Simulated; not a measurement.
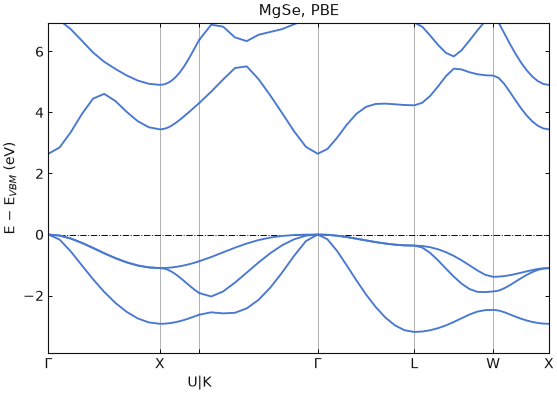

Band structure. Energies are counted from the top of the valence band.

Which Bravais lattice do the labels of the path belong to?

Answer. A face-centred cubic lattice: the path Γ–X–U|K–Γ–L–W–X runs through the special points of its Brillouin zone.

System: zincblende MgSe, space group F-43m (No. 216), 2 atoms in the primitive cell, relaxed with r2SCAN; cubic a = 5.947 Å.

Method: PBE, built-in PAW set, no spin polarisation, no spin-orbit coupling, 8×8×8 k mesh, 420 eV cutoff.

Is there a gap? Give its size, its kind and where the band edges lie.

Answer. A semiconductor. The gap along this path is 2.65 eV and direct: both edges lie at Γ.

What are the direct gaps at L, Γ and W?

Answer. The direct gaps are 4.60 eV at L, 2.65 eV at Γ and 6.60 eV at W.

Spin-orbit coupling is left out, which matters for Se. LDA, GGA and most meta-GGA functionals understate gaps. The usual form of MgSe is rocksalt.

Run time: the PBE band structure behind this (2 atoms in its input) took 2 s on 2 threads of Intel Xeon Platinum 8375C (Ice Lake). The host was shared with other jobs. The program was a development build.
